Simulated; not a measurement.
**Molecular dynamics, with input and output: ZrGeS (part 1 of 2)**

ZrGeS (P1, 6 atoms in the cell), computed with DFT with PBE, PAW plane waves, no spin polarisation.

The structure is a deliberately distorted cell. Figures and captions count atoms from 1; the log counts them from 0 in places.

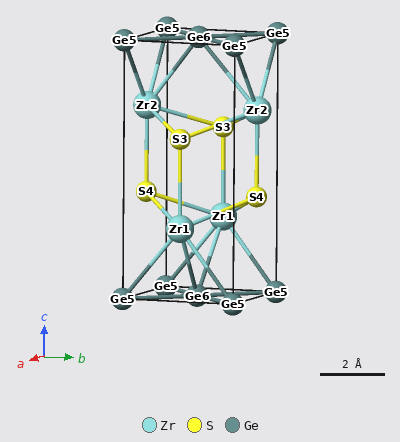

Figure 1. The input geometry (ball-and-stick view of the cell of the calculation, seen slightly off an axis; atoms are numbered from 1 in the order of the input).

**Key numbers**

| quantity | value |
| --- | --- |
| outcome | finished |
| mean temperature over the second half | 435 K |
| trajectory | 20 steps, 20 fs |
| ensemble | nve |
| temperature in the input | 300.0 K |
| time step | 1.0 fs |
| space group of the start (tolerance 0.01 Å) | P1 (1) |
| electrons treated | 64 |
| potential energy (free energy of the electrons) (last step) | −18768.5112 eV |
| Fermi energy (last step) | 12.884 eV |
| largest force (length of the vector) (last step) | 1.015 eV/Å |
| hardware | 2 threads of Arm Neoverse V1, 24 GiB of memory available, shared host |
| wall time | 64 s (CPU time 2 min) |
| peak memory | 0.42 GiB |

**Notes**

So short a trajectory is not equilibrated.

**The input**
```yaml
crystal:
  lattice:
    - [3.616478, 0.004204, -0.031508]
    - [0.004204, 3.727316, -0.004822]
    - [-0.06968, -0.010665, 8.144594]
  atoms:
    - { symbol: Zr, position: [0.007122, 0.517225, 0.281147] }
    - { symbol: Zr, position: [0.476641, 0.004865, 0.724381] }
    - { symbol: S, position: [0.015865, 0.515652, 0.627992] }
    - { symbol: S, position: [0.453316, 0.992311, 0.388423] }
    - { symbol: Ge, position: [0.000624, 0.996436, 0.999438] }
    - { symbol: Ge, position: [0.522276, 0.485651, 0.999387] }
kpoints:
  mp_grid: { grid: [4, 4, 2] }
magnetization:
  spin_polarized: false
scf:
  occupations: { method: fermi_dirac, width: 0.1 }
hamiltonian:
  pseudopotentials: { kind: paw }
  xc: pbe
basis:
  ecutwfc: 420
md:
  timestep: 1.0
  n_steps: 20
  ensemble: nve
  temperature: 300.0
  initial_velocities: maxwell_boltzmann
  seed: 946943
```

Command:
```bash
dft run input.yaml --threads 2 --pin off --max-ram 2560MiB --backend cpu --events-out ev --progress --plain --runs-dir out
```

**The program's output**
```
Warning: md: disabling space-group detection — thermal motion breaks the input geometry's symmetry, so no spatial operation reduces the k-mesh or symmetrises the density; time reversal is kept, so that k and −k are solved as one point where they differ and the mesh holds both, and exact exchange and, on two spinor components, a DFT+U term hold to it where the run has them: on two components no moment then forms, and a state that bears one, which a typed moment (crystal.atoms[].spin; refused beside efield: under a hybrid functional) reaches, can lie lower, under hf by electronvolts; crystal.symmetry.detect: false (a key that needs symmetry detection or time reversal refuses this as the deck is read) with time_reversal: false beside it drops time reversal too
Engine: dft, aarch64-unknown-linux-gnu
Pseudopotentials: kind: paw
Pseudopotential: Zr, paw, valence charge 12, recommended cutoff 420 eV (normal), Zr.paw
Pseudopotential: S, paw, valence charge 6, recommended cutoff 420 eV (normal), S.paw
Pseudopotential: Ge, paw, valence charge 14, recommended cutoff 420 eV (normal), Ge.paw
Functional definition: PBE
  parameter kappa = 0.804
  parameter beta = 0.06672455060314922
  exchange = pbe_x(kappa = kappa, mu = beta*pi^2/3)
  correlation = pbe_c(beta = beta)
Crystal: 6 atoms, lattice volume = 109.779 Å³
Basis set: ecut = 420 eV, 2135 PW (Γ), exchange–correlation on 50×50×120 points (8 copies of the dense FFT grid, shifted against one another)
Bands: 39, of which v1, the nominal top of the filled ones, is band 32 counted from 1 (31 counted from 0)
Symmetry: 1 space group operations
k-points: 20 of 32 (time reversal used)
Non-local potential: Zr, projectors of the file, l = 0: 3, l = 1: 2, l = 2: 2, l = 3: 2
Non-local potential: S, projectors of the file, l = 0: 2, l = 1: 2, l = 2: 2
Non-local potential: Ge, projectors of the file, l = 0: 2, l = 1: 2, l = 2: 3, l = 3: 1
PAW form: soft (Blöchl's): semilocal exchange-correlation on the pseudo side does not see the compensation charge
PAW one-centre angular grid: Zr, 590 points (default); XC on 64 Gauss nodes
PAW one-centre angular grid: S, 110 points (default); XC on 64 Gauss nodes
PAW one-centre angular grid: Ge, 590 points (default); XC on 64 Gauss nodes
Initial density: superposition of atomic densities (neutral atoms: chi_scale 0, normalization atom), corrected by the library's trained network
Initial wavefunctions: pseudopotential atomic-orbital guess
Functional: x = pbe(κ = 0.804, μ = 0.2195149727645171), c = pbe(β = 0.06672455060314922)
SCF iter   1: F=—  HF=-18768.398999 eV  |F-HF|=—  |Δ(HF+E_count)|=         —  Δρ=3.81e-3  dr2=1.31e-2  ethr=1.77e-3  ⟨swp⟩=5.9  Hψ=3254  notcnv=0
preconditioner: auto → Kerker (q_TF=auto, 2.494 Å⁻¹)  [metal: Δε(μ)=0.065 eV  Ē_g=7.557 eV  σ=0.100 eV  W_gap=0.16  n_scr=30 (ndim 8)  ℏωp=18.8 eV  f_vac=0.000  D(μ)=1.00/eV (n_scr^D=2)]
SCF iter   2: F=—  HF=-18768.400558 eV  |F-HF|=—  |Δ(HF+E_count)|=   1.56e-3  Δρ=2.08e-3  dr2=3.02e-3  ethr=2.04e-5  ⟨swp⟩=1.1  Hψ=942  notcnv=0
SCF iter   3: F=—  HF=-18768.402395 eV  |F-HF|=—  |Δ(HF+E_count)|=   1.84e-3  Δρ=4.51e-4  dr2=2.02e-4  ethr=4.72e-6  ⟨swp⟩=2.0  Hψ=984  notcnv=0
SCF iter   4: F=—  HF=-18768.402467 eV  |F-HF|=—  |Δ(HF+E_count)|=   7.15e-5  Δρ=1.40e-4  dr2=2.76e-5  ethr=3.16e-7  ⟨swp⟩=2.0  Hψ=1291  notcnv=0
SCF iter   5: F=—  HF=-18768.402481 eV  |F-HF|=—  |Δ(HF+E_count)|=   1.47e-5  Δρ=6.71e-5  dr2=1.15e-5  ethr=4.32e-8  ⟨swp⟩=2.0  Hψ=1253  notcnv=0
SCF iter   6: F=—  HF=-18768.402483 eV  |F-HF|=—  |Δ(HF+E_count)|=   1.56e-6  Δρ=2.26e-5  dr2=1.45e-6  ethr=1.79e-8  ⟨swp⟩=2.0  Hψ=920  notcnv=0
SCF iter   7: F=—  HF=-18768.402482 eV  |F-HF|=—  |Δ(HF+E_count)|=   3.13e-7  Δρ=5.50e-6  dr2=1.06e-7  ethr=2.27e-9  ⟨swp⟩=2.0  Hψ=980  notcnv=0
SCF iter   8: F=—  HF=-18768.402482 eV  |F-HF|=—  |Δ(HF+E_count)|=   4.13e-9  Δρ=2.06e-6  dr2=1.42e-8  ethr=1.66e-10  ⟨swp⟩=2.0  Hψ=971  notcnv=0
SCF iter   9: F=-18768.402482 eV  HF=-18768.402482 eV  |F-HF|=6.08e-10  |Δ(HF+E_count)|=  1.46e-10  Δρ=7.37e-7  dr2=1.31e-9  ethr=9.37e-12  ⟨swp⟩=4.0  Hψ=2340  notcnv=0
SCF 1 converged in 9 iterations: F = -18768.402482 eV  dr2 = 1.31e-9
  greatest PAW one-centre occupation: 0.998 electrons in one spin orbital (limit 2), on the Ge atom at site 4 (counted from 0), in its partial waves of l = 2
md step     0: t =     0.00 fs  T =   300.0 K  F+E_penalty+E_count = -18768.40248246 eV  E_kin = 0.193890 eV  conserved = -18768.20859246 eV  (9 SCF iters)
Initial density: handed on by an earlier stage of this run
Initial wavefunctions: those handed on with the density
iter 1 solved again at ethr=3.11e-7 eV; its pass at ethr=3.10e-3 eV (dr2=1.99e-4 eV) is discarded
SCF iter   1: F=—  HF=-18768.406789 eV  |F-HF|=—  |Δ(HF+E_count)|=         —  Δρ=3.22e-4  dr2=2.05e-4  ethr=3.11e-7  ⟨swp⟩=2.1  Hψ=3589  notcnv=0
preconditioner: auto → Kerker (q_TF=auto, 2.494 Å⁻¹)  [metal: Δε(μ)=0.057 eV  Ē_g=7.583 eV  σ=0.100 eV  W_gap=0.14  n_scr=30 (ndim 8)  ℏωp=18.8 eV  f_vac=0.000  D(μ)=0.97/eV (n_scr^D=2)]
SCF iter   2: F=—  HF=-18768.406770 eV  |F-HF|=—  |Δ(HF+E_count)|=   1.94e-5  Δρ=1.93e-4  dr2=7.55e-5  ethr=3.11e-7  ⟨swp⟩=1.0  Hψ=780  notcnv=0
SCF iter   3: F=—  HF=-18768.406799 eV  |F-HF|=—  |Δ(HF+E_count)|=   2.92e-5  Δρ=4.54e-5  dr2=6.08e-6  ethr=1.18e-7  ⟨swp⟩=2.0  Hψ=945  notcnv=0
SCF iter   4: F=—  HF=-18768.406796 eV  |F-HF|=—  |Δ(HF+E_count)|=   2.63e-6  Δρ=1.97e-5  dr2=7.73e-7  ethr=9.50e-9  ⟨swp⟩=2.0  Hψ=1262  notcnv=0
SCF iter   5: F=—  HF=-18768.406796 eV  |F-HF|=—  |Δ(HF+E_count)|=   2.60e-7  Δρ=1.02e-5  dr2=3.12e-7  ethr=1.21e-9  ⟨swp⟩=2.0  Hψ=1120  notcnv=0
SCF iter   6: F=—  HF=-18768.406796 eV  |F-HF|=—  |Δ(HF+E_count)|=   2.77e-8  Δρ=3.54e-6  dr2=3.28e-8  ethr=4.87e-10  ⟨swp⟩=2.0  Hψ=886  notcnv=0
SCF iter   7: F=-18768.406796 eV  HF=-18768.406796 eV  |F-HF|=1.45e-9  |Δ(HF+E_count)|=  6.62e-10  Δρ=8.53e-7  dr2=2.28e-9  ethr=9.37e-12  ⟨swp⟩=4.0  Hψ=2495  notcnv=0
SCF 2 converged in 7 iterations: F = -18768.406796 eV  dr2 = 2.28e-9
md step     1: t =     1.00 fs  T =   306.7 K  F+E_penalty+E_count = -18768.40679606 eV  E_kin = 0.198201 eV  conserved = -18768.20859525 eV  (7 SCF iters)
[... from here on the SCF iterations and repeated set-up lines of each step are left out, up to the last step ...]
SCF 3 converged in 7 iterations: F = -18768.411633 eV  dr2 = 2.43e-9
md step     2: t =     2.00 fs  T =   314.1 K  F+E_penalty+E_count = -18768.41163262 eV  E_kin = 0.203034 eV  conserved = -18768.20859836 eV  (7 SCF iters)
SCF 4 converged in 7 iterations: F = -18768.416939 eV  dr2 = 1.65e-9
md step     3: t =     3.00 fs  T =   322.4 K  F+E_penalty+E_count = -18768.41693930 eV  E_kin = 0.208337 eV  conserved = -18768.20860186 eV  (7 SCF iters)
SCF 5 converged in 7 iterations: F = -18768.422658 eV  dr2 = 1.69e-9
md step     4: t =     4.00 fs  T =   331.2 K  F+E_penalty+E_count = -18768.42265752 eV  E_kin = 0.214052 eV  conserved = -18768.20860572 eV  (7 SCF iters)
SCF 6 converged in 2 iterations: F = -18768.428724 eV  dr2 = 9.97e-10
md step     5: t =     5.00 fs  T =   340.6 K  F+E_penalty+E_count = -18768.42872356 eV  E_kin = 0.220114 eV  conserved = -18768.20860987 eV  (2 SCF iters)
SCF 7 converged in 2 iterations: F = -18768.435069 eV  dr2 = 1.91e-9
md step     6: t =     6.00 fs  T =   350.4 K  F+E_penalty+E_count = -18768.43506922 eV  E_kin = 0.226455 eV  conserved = -18768.20861426 eV  (2 SCF iters)
SCF 8 converged in 2 iterations: F = -18768.441622 eV  dr2 = 3.25e-9
md step     7: t =     7.00 fs  T =   360.5 K  F+E_penalty+E_count = -18768.44162249 eV  E_kin = 0.233004 eV  conserved = -18768.20861885 eV  (2 SCF iters)
SCF 9 converged in 2 iterations: F = -18768.448308 eV  dr2 = 3.51e-9
md step     8: t =     8.00 fs  T =   370.9 K  F+E_penalty+E_count = -18768.44830837 eV  E_kin = 0.239685 eV  conserved = -18768.20862359 eV  (2 SCF iters)
SCF 10 converged in 2 iterations: F = -18768.455050 eV  dr2 = 2.48e-9
md step     9: t =     9.00 fs  T =   381.3 K  F+E_penalty+E_count = -18768.45504964 eV  E_kin = 0.246421 eV  conserved = -18768.20862839 eV  (2 SCF iters)
SCF 11 converged in 7 iterations: F = -18768.461768 eV  dr2 = 2.22e-9
md step    10: t =    10.00 fs  T =   391.7 K  F+E_penalty+E_count = -18768.46176768 eV  E_kin = 0.253134 eV  conserved = -18768.20863318 eV  (7 SCF iters)
SCF 12 converged in 3 iterations: F = -18768.468383 eV  dr2 = 3.40e-10
md step    11: t =    11.00 fs  T =   401.9 K  F+E_penalty+E_count = -18768.46838341 eV  E_kin = 0.259745 eV  conserved = -18768.20863794 eV  (3 SCF iters)
SCF 13 converged in 2 iterations: F = -18768.474818 eV  dr2 = 8.95e-10
md step    12: t =    12.00 fs  T =   411.8 K  F+E_penalty+E_count = -18768.47481815 eV  E_kin = 0.266176 eV  conserved = -18768.20864263 eV  (2 SCF iters)
SCF 14 converged in 2 iterations: F = -18768.480995 eV  dr2 = 2.19e-9
md step    13: t =    13.00 fs  T =   421.4 K  F+E_penalty+E_count = -18768.48099452 eV  E_kin = 0.272347 eV  conserved = -18768.20864716 eV  (2 SCF iters)
SCF 15 converged in 2 iterations: F = -18768.486837 eV  dr2 = 2.85e-9
md step    14: t =    14.00 fs  T =   430.4 K  F+E_penalty+E_count = -18768.48683741 eV  E_kin = 0.278186 eV  conserved = -18768.20865147 eV  (2 SCF iters)
SCF 16 converged in 2 iterations: F = -18768.492275 eV  dr2 = 3.97e-9
md step    15: t =    15.00 fs  T =   438.8 K  F+E_penalty+E_count = -18768.49227484 eV  E_kin = 0.283619 eV  conserved = -18768.20865552 eV  (2 SCF iters)
SCF 17 converged in 3 iterations: F = -18768.497239 eV  dr2 = 1.50e-10
md step    16: t =    16.00 fs  T =   446.5 K  F+E_penalty+E_count = -18768.49723882 eV  E_kin = 0.288580 eV  conserved = -18768.20865929 eV  (3 SCF iters)
SCF 18 converged in 2 iterations: F = -18768.501666 eV  dr2 = 7.32e-10
md step    17: t =    17.00 fs  T =   453.4 K  F+E_penalty+E_count = -18768.50166620 eV  E_kin = 0.293004 eV  conserved = -18768.20866270 eV  (2 SCF iters)
SCF 19 converged in 2 iterations: F = -18768.505499 eV  dr2 = 1.47e-9
md step    18: t =    18.00 fs  T =   459.3 K  F+E_penalty+E_count = -18768.50549943 eV  E_kin = 0.296834 eV  conserved = -18768.20866570 eV  (2 SCF iters)
SCF 20 converged in 2 iterations: F = -18768.508687 eV  dr2 = 1.40e-9
md step    19: t =    19.00 fs  T =   464.2 K  F+E_penalty+E_count = -18768.50868722 eV  E_kin = 0.300019 eV  conserved = -18768.20866823 eV  (2 SCF iters)
iter 1 solved again at ethr=4.27e-7 eV; its pass at ethr=3.10e-3 eV (dr2=2.74e-4 eV) is discarded
SCF iter   1: F=—  HF=-18768.511168 eV  |F-HF|=—  |Δ(HF+E_count)|=         —  Δρ=3.77e-4  dr2=2.77e-4  ethr=4.27e-7  ⟨swp⟩=2.2  Hψ=3576  notcnv=0
preconditioner: auto → Resta (q_TF=auto, 2.494 Å⁻¹)  ε∞=3.6  [insulator: Δε(μ)=0.235 eV  Ē_g=15.366 eV  σ=0.100 eV  W_gap=0.53  n_scr=30 (ndim 8)  ℏωp=24.6 eV  f_vac=0.000  D(μ)=0.71/eV (n_scr^D=2)  ε∞_Penn≈3.6]
SCF iter   2: F=—  HF=-18768.511127 eV  |F-HF|=—  |Δ(HF+E_count)|=   4.17e-5  Δρ=2.02e-4  dr2=4.17e-5  ethr=4.27e-7  ⟨swp⟩=2.0  Hψ=922  notcnv=0
SCF iter   3: F=—  HF=-18768.511187 eV  |F-HF|=—  |Δ(HF+E_count)|=   6.07e-5  Δρ=5.71e-5  dr2=3.33e-6  ethr=6.52e-8  ⟨swp⟩=2.0  Hψ=970  notcnv=0
SCF iter   4: F=—  HF=-18768.511185 eV  |F-HF|=—  |Δ(HF+E_count)|=   2.08e-6  Δρ=1.53e-5  dr2=1.98e-7  ethr=5.21e-9  ⟨swp⟩=2.0  Hψ=1261  notcnv=0
SCF iter   5: F=—  HF=-18768.511185 eV  |F-HF|=—  |Δ(HF+E_count)|=   1.74e-7  Δρ=4.54e-6  dr2=1.21e-8  ethr=3.09e-10  ⟨swp⟩=2.0  Hψ=1262  notcnv=0
SCF iter   6: F=-18768.511185 eV  HF=-18768.511185 eV  |F-HF|=1.78e-10  |Δ(HF+E_count)|=   7.15e-9  Δρ=1.04e-6  dr2=6.47e-10  ethr=9.37e-12  ⟨swp⟩=4.0  Hψ=2777  notcnv=0
SCF 21 converged in 6 iterations: F = -18768.511185 eV  dr2 = 6.47e-10
md step    20: t =    20.00 fs  T =   468.1 K  F+E_penalty+E_count = -18768.51118514 eV  E_kin = 0.302515 eV  conserved = -18768.20867033 eV  (6 SCF iters)
```

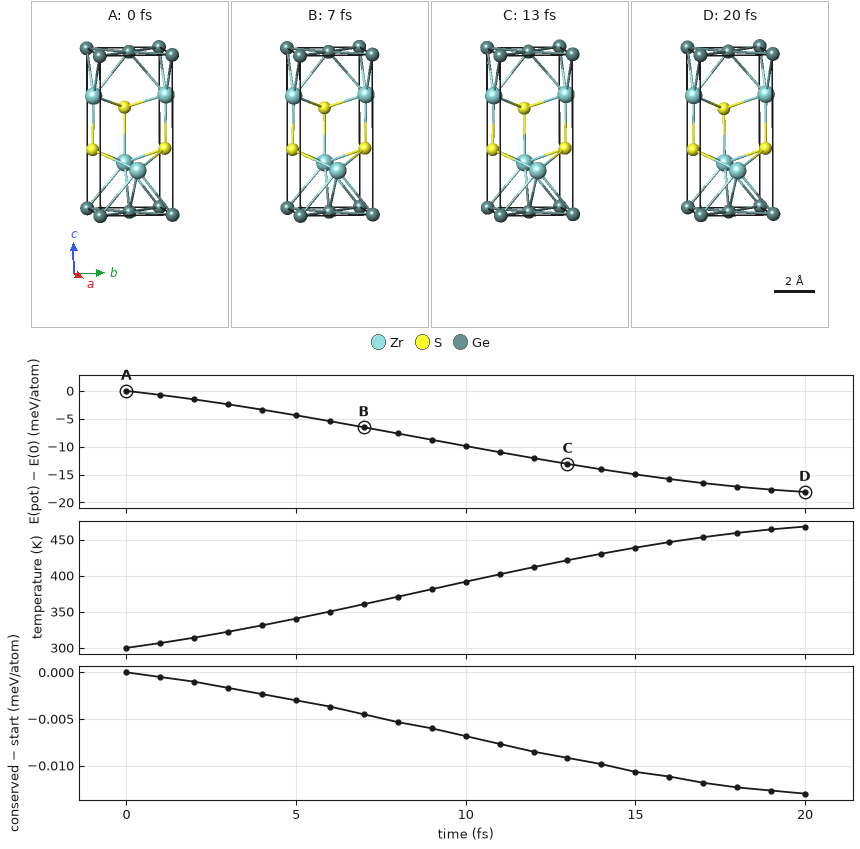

Figure 2. Frames of the molecular dynamics (ball-and-stick, simulation cell, seen slightly off an axis) above the curves, on which the letters mark them. The trajectory kept here has 21 frames over 20 fs. The temperature starts at 300 K, ranges from 300 to 468 K and averages 435 K over the second half. The potential energy ends 18.1 meV/atom below its first value. The conserved quantity stays within 0.013 meV/atom. With the common drift removed, the root-mean-square displacement is 0.08 Å, and S3 has moved furthest (0.16 Å).

```
SCF converged after 6 iterations
Free energy (F): -18768.511185 eV
Harris-Foulkes:  -18768.511185 eV  (|F-HF|=1.78e-10)
Internal energy: -18768.485079 eV  (E = F + TS)
E sigma→0 (E₀):  -18768.498132 eV
Entropy (-TS):   -0.026107 eV (-4.351 meV/atom)
Fermi energy:    12.884232 eV
--- Per-component energies (eV) ---
  E_band       = -355.102460
  E_kinetic    = 1105.176387
  E_local      = -6812.984067  (includes V_loc(G=0)·N_el)
  E_nonlocal   = 1051.379119
  E_hartree    = 2893.812468
  E_xc         = -672.559829
  E_vxc        = -691.379527  (∫ρ·V_xc dr)
  E_paw        = -11147.336752  (= ΣΔE_a)
  E_vpaw       = -794.919222  (= ΣTr[D̂ρ^β])
  E_aug_tail   = 0.000690  (compensation charges beyond the density's cutoff)
  E_ewald      = -5185.973094
  E_smearing   = -0.026107  (= −TS)
  E_closure    = 0.000000  (closes the sum)
  Σ components = -18768.511185   (vs F -18768.511185, Δ=0.00e0)
--- Forces (eV/Å), atoms counted from 1 ---
  atom   1  Zr    -0.61163822    -0.39202897    -0.14234116
  atom   2  Zr     0.03819678    -0.11862108    -0.11539025
  atom   3  S      0.03956994    -0.18663817     0.52690081
  atom   4  S      0.90707144     0.35196211    -0.28853918
  atom   5  Ge    -0.26348261    -0.30530336    -0.06009879
  atom   6  Ge    -0.10971251     0.65062943     0.07947275
  max |Σ_I F_I| component: 4.81e-6 eV/Å
--- MD trajectory: 20 steps, t = 0.0 → 20.0 fs ---
  final state: T = 468.1 K   F+E_penalty+E_count = -18768.51118514 eV   E_kin = 0.302515 eV
  conserved energy: peak-to-peak 7.787e-5 eV (1.298e-5 eV/atom) over 20.0 fs
```

**File md.tsv**
```
# step	time_fs	lagrangian_ev	e_kin_ev	conserved_ev	temperature_k	n_scf	instantaneous_pressure_gpa	pulay_correction_pressure_gpa	volume_ang3	basis_selection	selection_volumetric_strain	selection_max_deviatoric_strain	pulay_correction_read	pulay_correction_kernel_widenings	a_ang	b_ang	c_ang	alpha_deg	beta_deg	gamma_deg	quantum_kinetic_energy_ev	gyration_radius_ang	target_temperature_k	e_deformation_potential
0	0.000000	-1.8768402482e4	1.9388999840e-1	-1.8768208592e4	300.0000	9	nan	nan	nan	nan	nan	nan	nan	nan	nan	nan	nan	nan	nan	nan	nan	nan	nan	0.0000000000e0
1	1.000000	-1.8768406796e4	1.9820080639e-1	-1.8768208595e4	306.6700	7	nan	nan	nan	nan	nan	nan	nan	nan	nan	nan	nan	nan	nan	nan	nan	nan	nan	0.0000000000e0
2	2.000000	-1.8768411633e4	2.0303426019e-1	-1.8768208598e4	314.1486	7	nan	nan	nan	nan	nan	nan	nan	nan	nan	nan	nan	nan	nan	nan	nan	nan	nan	0.0000000000e0
3	3.000000	-1.8768416939e4	2.0833744020e-1	-1.8768208602e4	322.3541	7	nan	nan	nan	nan	nan	nan	nan	nan	nan	nan	nan	nan	nan	nan	nan	nan	nan	0.0000000000e0
4	4.000000	-1.8768422658e4	2.1405180186e-1	-1.8768208606e4	331.1957	7	nan	nan	nan	nan	nan	nan	nan	nan	nan	nan	nan	nan	nan	nan	nan	nan	nan	0.0000000000e0
5	5.000000	-1.8768428724e4	2.2011369417e-1	-1.8768208610e4	340.5751	2	nan	nan	nan	nan	nan	nan	nan	nan	nan	nan	nan	nan	nan	nan	nan	nan	nan	0.0000000000e0
```
